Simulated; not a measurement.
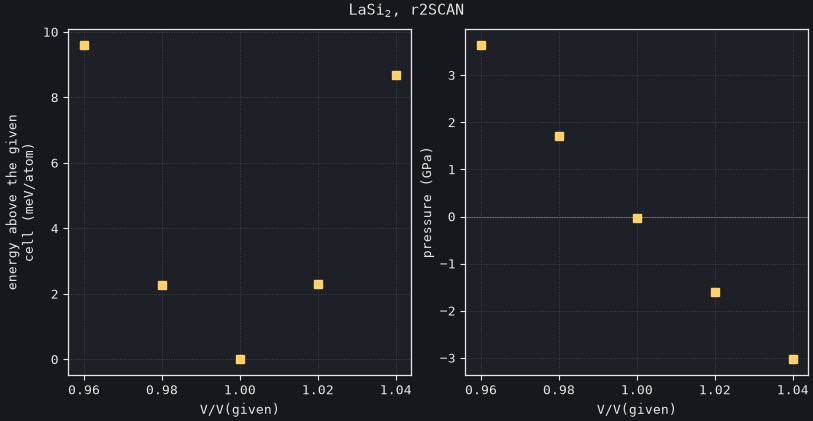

Calculation: plane-wave density functional theory, PAW datasets, Gaussian smearing 0.05 eV: equation of state, the given zero-pressure cell scaled in volume with shape and atoms relaxed. Level: r2SCAN, no spin polarisation. The state reached is without moments.

exact exchange fraction 0; fraction rule fixed; exchange screening 0 1/Å; wave cutoff 500 eV; k mesh 8×8×8.

Cell as given: a = 7.479 Å, b = 7.479 Å, c = 7.479 Å, α = 145.85°, β = 145.85°, γ = 49.07°; 6 atoms.

Energy above the given cell and pressure against V/V(given) for LaSi₂, space group I4_1/amd (No. 141) (cell built by us, not taken from a database).

V(given) is 21.88 Å³/atom.

The energy above the given cell is 9.60 meV/atom at V/V(given) 0.96 and 8.69 meV/atom at 1.04; the lowest computed point is at V/V(given) 1.00 (0.00 meV/atom). The pressure falls from 3.64 GPa at V/V(given) 0.96 to −3.03 GPa at 1.04, and changes sign near 1.00. The bulk modulus is 83.5 GPa. The bulk modulus pressure slope is 4.08. The gap on the k mesh is 0 eV.

Note: no spin-orbit coupling, which matters for these elements.

Time and hardware: 5 of the runs behind this (r2SCAN fixed-volume relaxation; inputs of 6 atoms) took 13 to 15 s of wall time each (median 14 s), on 8 threads of Arm Neoverse V2. Launch command: `dft run input.yaml --threads 8 --pin off --max-ram 12288MiB --backend cpu --events-out ev --progress --plain --runs-dir out`. The hosts were shared, and the program was a development build.
